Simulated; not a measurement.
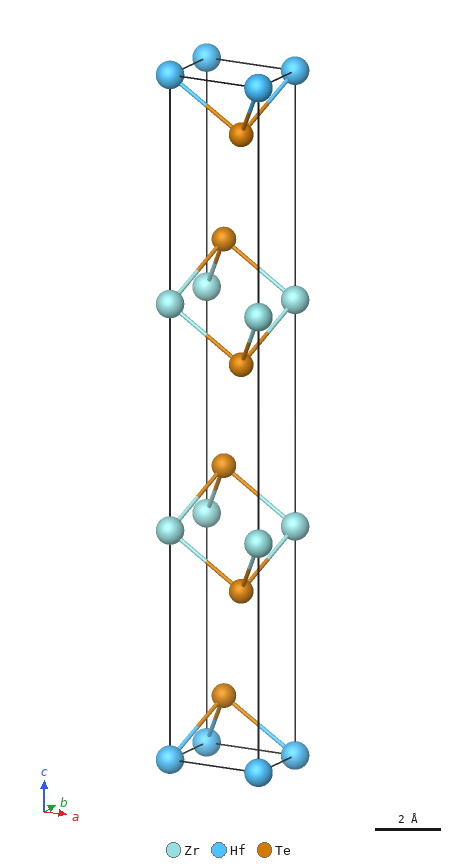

Ball-and-stick representation of a periodic structure, projected slightly off an axis. Atoms at the boundary of the conventional unit cell (the box) are drawn once for each face, edge or corner they touch. Cell: a = 3.97 Å, b = 3.97 Å, c = 21.36 Å, α = 90.00°, β = 90.00°, γ = 120.00°.

Provenance: a structure type filled with these elements by a generator (whether the compound takes this form wasn't checked). Earlier steps of the study, as a rule a relaxation of our own, may have changed the cell and positions, so they can lie some per cent off the listed ones. It was run through an electronic-structure code as a DFT input.

What is this?

Answer. Composition: HfZr2Te6. The symmetry is that of P-3m1 (No. 164), on a primitive hexagonal lattice. The cell has 9 atoms, namely 1 Hf, 2 Zr, 6 Te. The coordination shell of Zr holds six Te in an octahedral arrangement at about 2.9 Å. Each Hf atom is coordinated by six Te in an octahedral arrangement at about 2.9 Å. Te takes three kinds of site: 2d with three Zr in a trigonal pyramidal arrangement at about 2.9 Å; 2d with three Zr in a trigonal pyramidal arrangement at about 2.9 Å; 2d with three Hf in a trigonal pyramidal arrangement at about 2.9 Å. The bonds build ZrTe2 and HfTe2 layers parallel to (001).

Electronic-structure method: DFT r2SCAN, scalar-relativistic, plane waves, PAW. Parameters: an energy cutoff of 500 eV, a 12×12×2 sampling of the Brillouin zone, Gaussian smearing of 0.1 eV, no spin polarisation.

Predict the gap.

Answer. A metal: bands cross the Fermi level.

Predict the Bader charges.

Answer. Hf +1.83 e; Zr +1.77 e; Te -0.89 e.

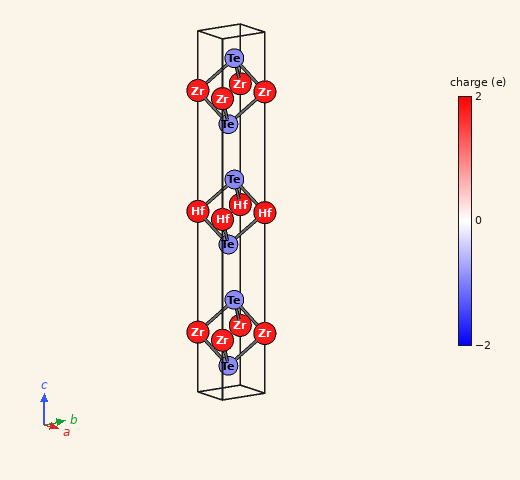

The atoms coloured by those charges. The run's cell of 9 atoms is drawn, so axes and origin can differ from the first picture.

Does this geometry sit at a stationary point of the energy?

Answer. No. The largest force is 0.21 eV/Å, on Te. The pressure is -0.1 GPa, close to zero. The stress isn't hydrostatic: its largest component is 1.2 GPa in size.

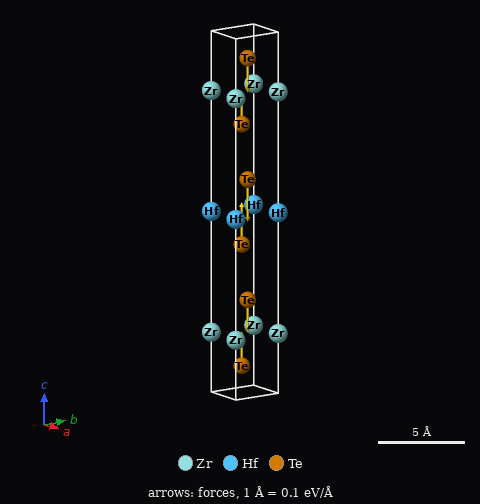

The forces as arrows. The run's cell of 9 atoms is drawn, so axes and origin can differ from the first picture.

Time and hardware: the r2SCAN single point behind this (9 atoms in its input) needed 2.2 min of wall time on 4 threads of Intel Xeon Platinum 8259CL (Skylake/Cascade Lake), with a peak memory of 3.3 GiB. Command: `dft run input.yaml --threads 4 --pin off --max-ram 8192MiB --backend cpu --events-out ev --progress --plain --runs-dir out`. The host was shared with other jobs. The program was a development build.
